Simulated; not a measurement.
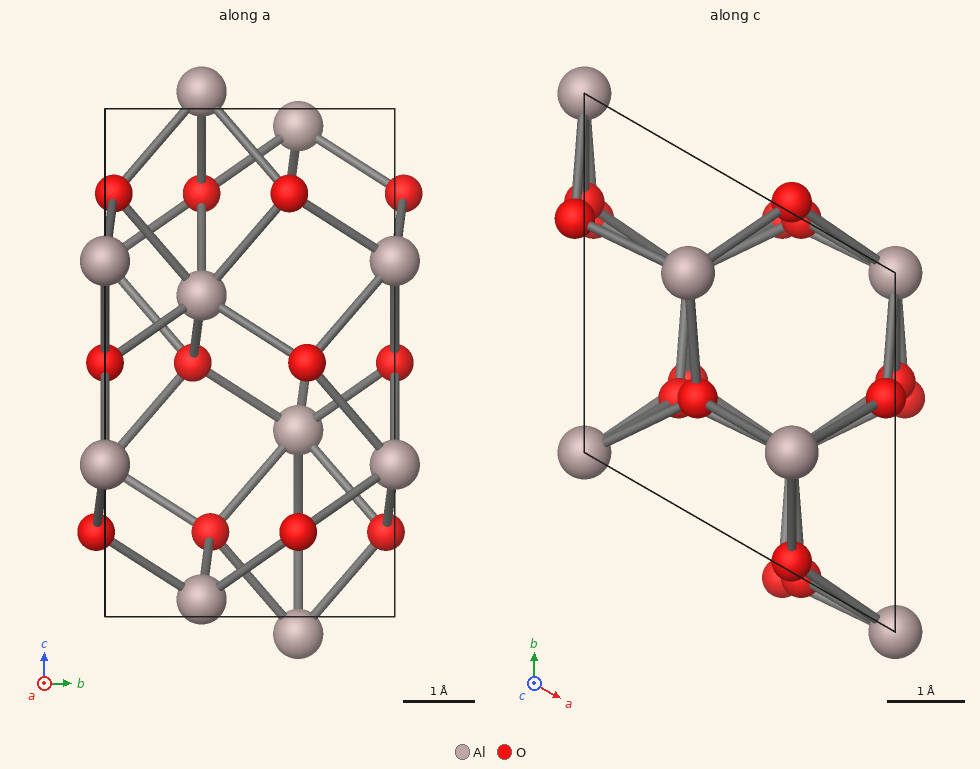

An orthographic ball-and-stick view of the structure, along the a axis and along the c axis. One conventional unit cell is framed, with atoms on its boundary repeated.

Al$_{2}$O$_{3}$, space group R32 (No. 155), a = 4.72 Å, b = 4.72 Å, c = 7.16 Å, α = 90.00°, β = 90.00°, γ = 120.00°.

Results below were computed with DFT PBE, scalar-relativistic, plane waves, PAW; the settings were plane waves up to 420 eV, k-points about 0.30 Å⁻¹ apart, Gaussian smearing of 0.02 eV, no spin polarisation.

### Predict the gap.

An insulator at this level, with a gap of 3.37 eV on the k-mesh (the true edges may lie between mesh points, so the gap can be somewhat smaller).

The structure was taken from a structure type filled with these elements by a generator (whether the compound takes this form wasn't checked). The final geometry of a relaxation with DFT PBE, scalar-relativistic, plane waves, PAW is shown.

Run time: the PBE cell relaxation behind this (5 atoms in its input) took 11 s of wall time on one thread of Arm Neoverse V1, with a peak memory of 0.31 GiB. The host was shared, so the time is rough. The program was a development build.
